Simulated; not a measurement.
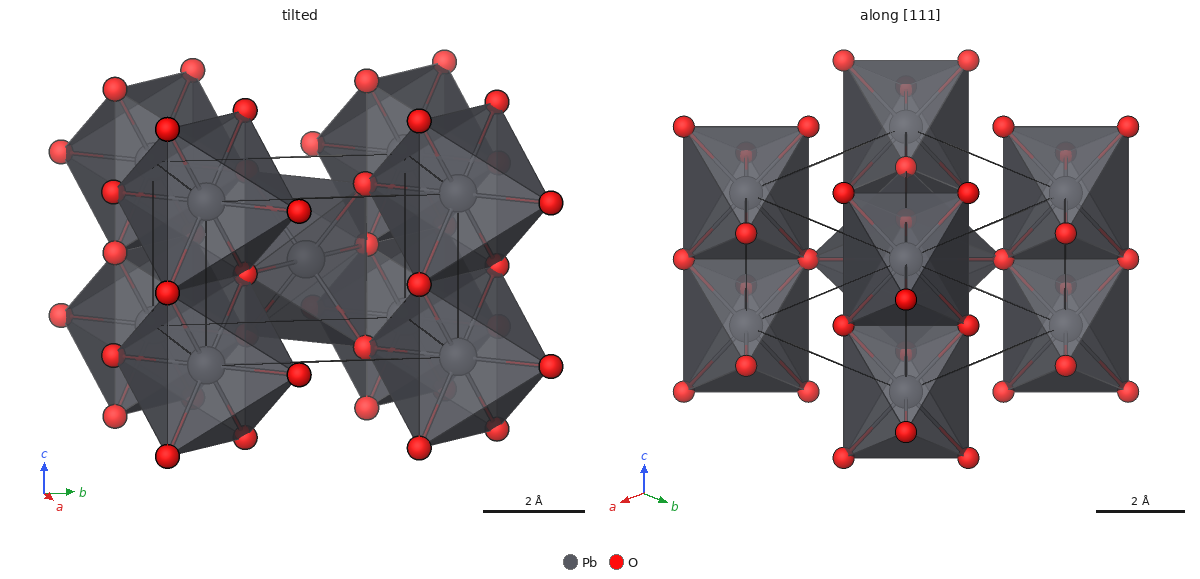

View slightly off an axis and along [111], drawn as a polyhedral model. The wireframe shows the conventional unit cell. A few atoms beyond the faces are included. Cell: a = 5.140 Å, b = 5.140 Å, c = 3.310 Å, α = 90.00°, β = 90.00°, γ = 90.00°.

- The structure is one of PbO$_{2}$.
- Space group: P4_2/mnm (No. 136). Lattice: primitive tetragonal.
- Its structure type: rutile.
- One cell contains 2 Pb, 4 O, 6 atoms in all.
- The polyhedra are PbO6 octahedra; they share corners and edges.
- About every Pb there are six O in a distorted octahedral arrangement at about 2.2 Å. About every O there are three Pb at about 2.2 Å.
- The bonds build a three-dimensional framework.

The model was built from a structure type known for this compound. Earlier steps of the study may have refined or changed the cell and positions. It was run through an electronic-structure code as a DFT input.

The PBE single point with spin-orbit coupling behind this (6 atoms in its input) took 55 s (wall time) on 8 threads of AMD EPYC 9R45 (Zen 5), with a peak memory of 1.7 GiB. The host was shared, so the time is rough. The program was a development build.
